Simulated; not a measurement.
**Geometry relaxation of ZrO4 (part 2 of 2)**

Continued. System: ZrO4 (10 atoms in the cell). Method: DFT PBE, scalar-relativistic, plane waves, PAW, no spin polarisation; cutoff 420 eV, 8×8×10 k-mesh, Gaussian smearing of 0.01 eV. The structure was made by a generator, so it may or may not be a known phase.

Geometry of the input (Å; fractional positions):
```
5.3446  0.0000  0.0000
0.0000  5.4425  0.0000
0.0000  0.0000  4.0515
Zr 0.0000  0.0000  0.5000
Zr 0.5000  0.5000  0.0000
O  0.2512  0.2035  0.8196
O  0.7488  0.7965  0.8196
O  0.7512  0.2965  0.6804
O  0.2488  0.7035  0.6804
O  0.7488  0.7965  0.1804
O  0.2512  0.2035  0.1804
O  0.2488  0.7035  0.3196
O  0.7512  0.2965  0.3196
```

### Output, continued
```
  k-point 0: bands = ["-41.5297", "-41.5223", "-19.9084", "-19.9010", "-19.6207", "-19.5903", "-19.5859", "-19.5397", "-14.2993", "-13.8985", "-13.2567", "-13.2564", "-7.3340", "-7.3303", "-7.0463", "-6.6210", "-0.2620", "0.2015", "0.8079", "1.0261", "1.0394", "1.4045", "2.2911", "2.6236", "2.7149", "4.1011", "4.1535", "4.1979", "4.2006", "4.6523", "6.1130", "6.5342", "7.2097", "7.9377", "8.1368", "8.6446", "9.3162", "9.9834", "10.2039", "11.7896", "12.0317", "12.2155", "13.0080", "13.0100", "13.1344", "13.1571"]
  k-point 1: bands = ["-41.5293", "-41.5222", "-19.8982", "-19.8907", "-19.6281", "-19.5954", "-19.5907", "-19.5518", "-14.2618", "-13.8792", "-13.2747", "-13.2744", "-7.3340", "-7.3304", "-7.1338", "-6.7385", "-0.0688", "0.3764", "0.8793", "1.0779", "1.0838", "1.4641", "2.3239", "2.5942", "2.6867", "3.8320", "3.8427", "4.5531", "4.5582", "4.6300", "6.0499", "6.5258", "7.0614", "7.9183", "8.0889", "8.5599", "9.3814", "10.1063", "10.2560", "11.8152", "12.0073", "12.1766", "12.6168", "12.8085", "12.8501", "12.9923"]
  k-point 2: bands = ["-41.5282", "-41.5222", "-19.8695", "-19.8618", "-19.6467", "-19.6106", "-19.6053", "-19.5834", "-14.1595", "-13.8305", "-13.3217", "-13.3213", "-7.3508", "-7.3336", "-7.3305", "-7.0305", "0.4342", "0.8306", "1.0958", "1.1710", "1.1844", "1.6414", "2.4084", "2.5621", "2.6689", "3.6270", "3.6492", "4.2600", "5.0048", "5.1155", "5.8861", "6.5554", "6.6930", "7.8545", "7.9510", "8.3271", "9.4862", "10.1935", "10.4235", "11.8608", "11.9000", "12.0423", "12.1895", "12.3448", "12.4866", "12.7012"]
  k-point 149: bands = ["-41.5237", "-41.5237", "-19.7468", "-19.7468", "-19.6953", "-19.6953", "-19.6779", "-19.6779", "-13.7578", "-13.7578", "-13.4667", "-13.4667", "-7.7687", "-7.7687", "-7.3814", "-7.3814", "1.1956", "1.1956", "1.6974", "1.6974", "2.5415", "2.5415", "3.1276", "3.1276", "3.3032", "3.3032", "3.5813", "3.5813", "5.5289", "5.5289", "5.6236", "5.6236", "6.6895", "6.6895", "6.9848", "6.9848", "8.8409", "8.8409", "11.0407", "11.0407", "11.8935", "11.8935", "12.4181", "12.4181", "13.0897", "13.0897"]
--- Relaxed structure (3 steps of the walk, 3 accepted, 1 SCFs on fresh bases) ---
  F+E_penalty+E_count = -12902.27866578 eV   max|allowed force component| = 2.327e-3 eV/Å   (the final SCF, on the basis selected at the relaxed cell)
  cell:  # Å, volume = 117.8671 Å³
    - [5.350412657021202, 4.723849912191413e-34, 3.936541593492844e-35]
    - [4.8103593636874835e-34, 5.443654575447226, -2.8632009820615193e-19]
    - [2.984105358430159e-35, -2.1314233087856335e-19, 4.046826810147202]
  atoms:
    - { symbol: Zr, position: [-2.028579875009128e-21, 1.9920979161709265e-21, 0.5] }
    - { symbol: Zr, position: [0.49999999999999994, 0.49999999999999994, -5.017577356436481e-21] }
    - { symbol: O, position: [0.25100215415695953, 0.2039268226645433, 0.8194479771874525] }
    - { symbol: O, position: [0.7489978458430402, 0.7960731773354568, 0.8194479771874525] }
    - { symbol: O, position: [0.7510021541569595, 0.2960731773354566, 0.6805520228125473] }
    - { symbol: O, position: [0.2489978458430404, 0.7039268226645433, 0.6805520228125473] }
    - { symbol: O, position: [0.7489978458430402, 0.7960731773354568, 0.18055202281254737] }
    - { symbol: O, position: [0.25100215415695953, 0.2039268226645433, 0.18055202281254737] }
    - { symbol: O, position: [0.2489978458430404, 0.7039268226645433, 0.31944797718745266] }
    - { symbol: O, position: [0.7510021541569595, 0.2960731773354566, 0.31944797718745266] }
```

### Trajectory as extended XYZ (Å, eV, eV/Å), 4 frames, from step=1 to step=4
```
10
Lattice="5.3446 0.0000 0.0000 0.0000 5.4425 0.0000 0.0000 0.0000 4.0515" Properties=species:S:1:pos:R:3:forces:R:3 step=1 energy=-12902.27851 pressure_GPa=-0.00
Zr    0.0000    0.0000    2.0258    0.0000   0.0000   0.0000
Zr    2.6723    2.7213    0.0000    0.0000   0.0000   0.0000
O     1.3424    1.1077    3.3208    0.0005   0.0022   0.0058
O     4.0022    4.3348    3.3208   -0.0005  -0.0022   0.0058
O     4.0147    1.6135    2.7565    0.0005  -0.0022  -0.0058
O     1.3299    3.8290    2.7565   -0.0005   0.0022  -0.0058
O     4.0022    4.3348    0.7308   -0.0005  -0.0022  -0.0058
O     1.3424    1.1077    0.7308    0.0005   0.0022  -0.0058
O     1.3299    3.8290    1.2950   -0.0005   0.0022   0.0058
O     4.0147    1.6135    1.2950    0.0005  -0.0022   0.0058
10
Lattice="5.3515 0.0000 0.0000 0.0000 5.4419 0.0000 0.0000 0.0000 4.0473" Properties=species:S:1:pos:R:3:forces:R:3 step=2 energy=-12902.27823 pressure_GPa=-0.02
Zr    0.0000    0.0000    2.0236    0.0000   0.0000   0.0000
Zr    2.6757    2.7209    0.0000    0.0000   0.0000   0.0000
O     1.3438    1.1088    3.3166    0.0000   0.0036  -0.0002
O     4.0077    4.3331    3.3166    0.0000  -0.0036  -0.0002
O     4.0196    1.6122    2.7543    0.0000  -0.0036   0.0002
O     1.3319    3.8297    2.7543    0.0000   0.0036   0.0002
O     4.0077    4.3331    0.7307    0.0000  -0.0036   0.0002
O     1.3438    1.1088    0.7307    0.0000   0.0036   0.0002
O     1.3319    3.8297    1.2930    0.0000   0.0036  -0.0002
O     4.0196    1.6122    1.2930    0.0000  -0.0036  -0.0002
10
Lattice="5.3504 0.0000 0.0000 0.0000 5.4437 0.0000 0.0000 0.0000 4.0468" Properties=species:S:1:pos:R:3:forces:R:3 step=3 energy=-12902.27823 pressure_GPa=-0.01
Zr    0.0000    0.0000    2.0234    0.0000   0.0000   0.0000
Zr    2.6752    2.7218    0.0000    0.0000   0.0000   0.0000
O     1.3430    1.1101    3.3162   -0.0003   0.0023  -0.0009
O     4.0074    4.3335    3.3162    0.0003  -0.0023  -0.0009
O     4.0182    1.6117    2.7541   -0.0003  -0.0023   0.0009
O     1.3322    3.8319    2.7541    0.0003   0.0023   0.0009
O     4.0074    4.3335    0.7307    0.0003  -0.0023   0.0009
O     1.3430    1.1101    0.7307   -0.0003   0.0023   0.0009
O     1.3322    3.8319    1.2928    0.0003   0.0023  -0.0009
O     4.0182    1.6117    1.2928   -0.0003  -0.0023  -0.0009
10
Lattice="5.3504 0.0000 0.0000 0.0000 5.4437 0.0000 0.0000 0.0000 4.0468" Properties=species:S:1:pos:R:3:forces:R:3 step=4 energy=-12902.27867 pressure_GPa=-0.00
Zr    0.0000    0.0000    2.0234    0.0000   0.0000   0.0000
Zr    2.6752    2.7218    0.0000    0.0000   0.0000   0.0000
O     1.3430    1.1101    3.3162   -0.0003   0.0023  -0.0008
O     4.0074    4.3335    3.3162    0.0003  -0.0023  -0.0008
O     4.0182    1.6117    2.7541   -0.0003  -0.0023   0.0008
O     1.3322    3.8319    2.7541    0.0003   0.0023   0.0008
O     4.0074    4.3335    0.7307    0.0003  -0.0023   0.0008
O     1.3430    1.1101    0.7307   -0.0003   0.0023   0.0008
O     1.3322    3.8319    1.2928    0.0003   0.0023  -0.0008
O     4.0182    1.6117    1.2928   -0.0003  -0.0023  -0.0008
```

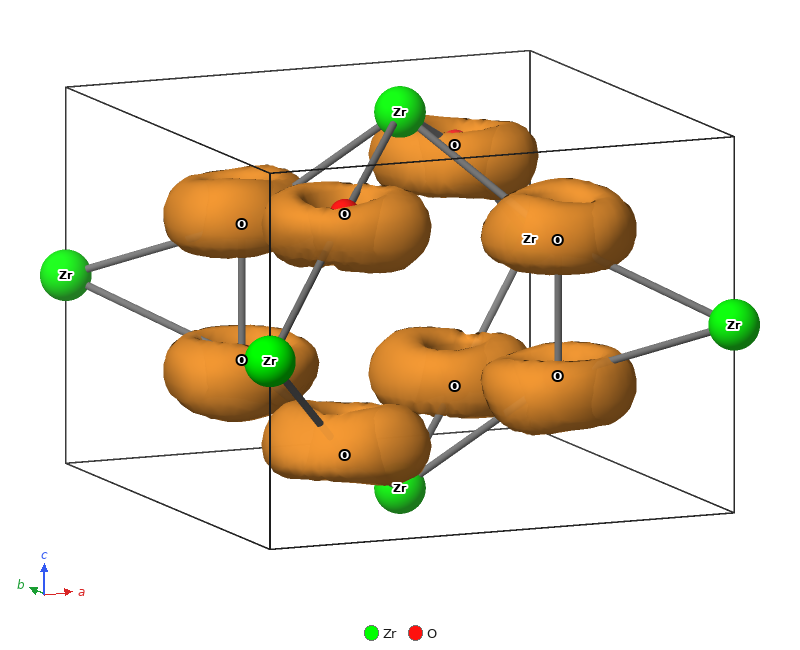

**Figure 1.** Isosurface of the electron localisation function at 0.8 (orange), seen slightly off an axis. Core shells and regions of very low density are left out. Sticks mark near contacts. The outline is the cell set on symmetry axes. Values along some short contacts: O–O (1.46 Å): the ELF peaks at about 0.70 between the atoms. Zr–O (2.17 Å): the ELF peaks at about 0.85 in the valence shell of O, 0.6 Å from its nucleus, and drops to about 0.20 between the two atoms. In a PAW calculation such maps are meaningful between the atoms, not at the nuclei.

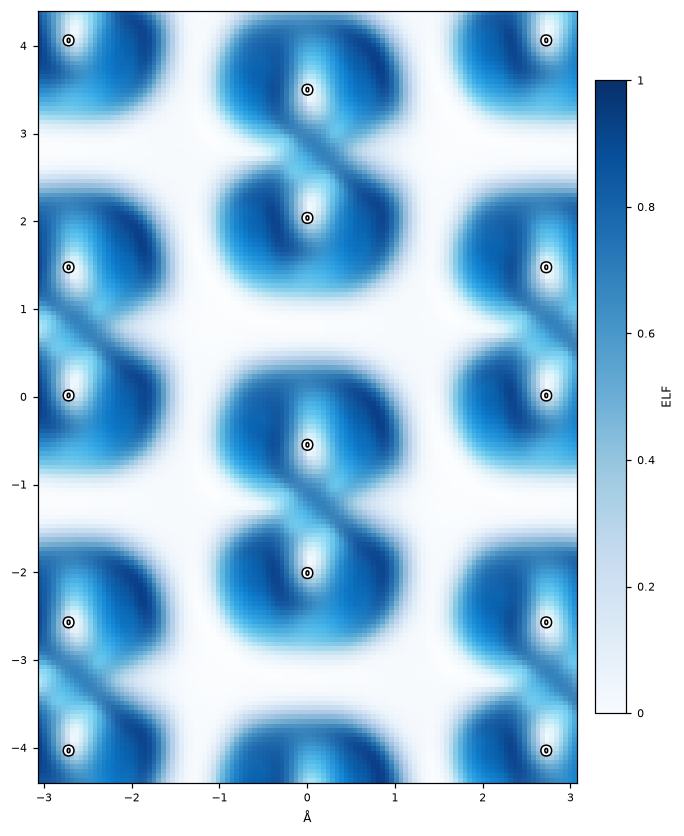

**Figure 2.** Electron localisation function on the (100) plane of the conventional cell. Atoms in the plane: O. O–O (1.46 Å): the ELF peaks at about 0.70 between the atoms.

### Results in brief

- outcome: converged
- space group (tolerance 0.01 Å): Pnnm (58)
- electrons treated: 72
- free energy: −12902.2787 eV
- Fermi energy: 8.734 eV
- gap on the k-point mesh: 0.18 eV
- pressure: 0.00 GPa
- final volume: 117.87 Å³
- largest force (length of the vector) at the end: 0.002 eV/Å
- final cell: a = 5.350 Å, b = 5.444 Å, c = 4.047 Å, α = 90.00°, β = 90.00°, γ = 90.00°
- hardware: 1 thread of Intel Xeon (Sapphire Rapids), 16 GiB of memory available, shared host
- wall time: 4.3 min
- peak memory: 0.81 GiB
